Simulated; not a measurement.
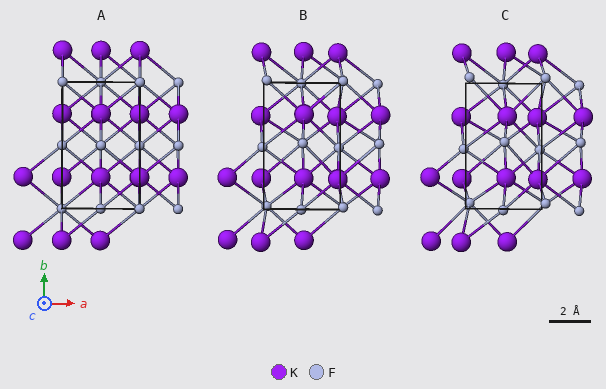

3 geometries from one relaxation of crystalline KF (a generated structure, set up in P1) (coarse preliminary run), in shuffled order. The picture is a ball-and-stick view of the cell of the calculation, reduced to other axes, seen along the c axis. Lengths and directions refer to the drawn axes.

Method: DFT PBE, scalar-relativistic, plane waves, PAW. (plane-wave cutoff 420 eV; k-point mesh 4 × 2 × 2; occupations gaussian; smearing width 0.1 eV; no spin polarisation; cell and atoms relaxed; force threshold 0.025 eV/Å; at most 60 steps)

**Put them in the order of the run, from the start to the converged end.**

C, B, A. They are steps 0, 1, 4, at +94.3 meV per atom, +22.9 meV per atom relative to the last. Over 3 accepted moves (4 points after the start) the energy falls by 94.3 meV per atom. Largest force component: 1.5 eV/Å at the start, 0.0033 eV/Å at the end. The pressure goes from 2.45 to 0.04 GPa. At 1 point the geometry stayed and the basis and grid were re-selected for the new cell (energy shift of 0.7 meV per atom at most each time). The largest move relative to the cell is that of an F atom, 0.35 Å roughly along [−1 −1 0]. Largest moves by element: F 0.35 Å, K 0.26 Å. The volume changes by +1.1 %, with a 3.751 → 3.821 Å (+1.9 %), b 6.599 → 6.631 Å (+0.5 %), c 6.772 → 6.660 Å (−1.7 %), α 110.2° → 109.5°, β 90.5° → 90.1°, γ 90.4° → 90.0°. Some distances before and after: F–K 2.260 → 2.702 Å, F–K 3.101 → 2.714 Å, F–K 2.322 → 2.703 Å, F–K 3.048 → 2.706 Å. Bond angles that change, for instance: K–F–K 160.2° → 179.9°, K–F–K 108.5° → 90.2°, K–F–K 162.9° → 179.9°. Within 0.06 Å the space group is P1 at the start and Fm-3m at the end; at a tighter tolerance it can be lower.

Cost: the PBE cell relaxation behind this (8 atoms in its input) took 23 s of wall time on one thread of AMD EPYC 7B13 (Zen 3), with a peak memory of 0.42 GiB. Launch command: `dft run input.yaml --threads 1 --pin off --max-ram 2560MiB --backend cpu --events-out ev --progress --plain --runs-dir out`. The host was shared, so the time is rough. The program was a development build.
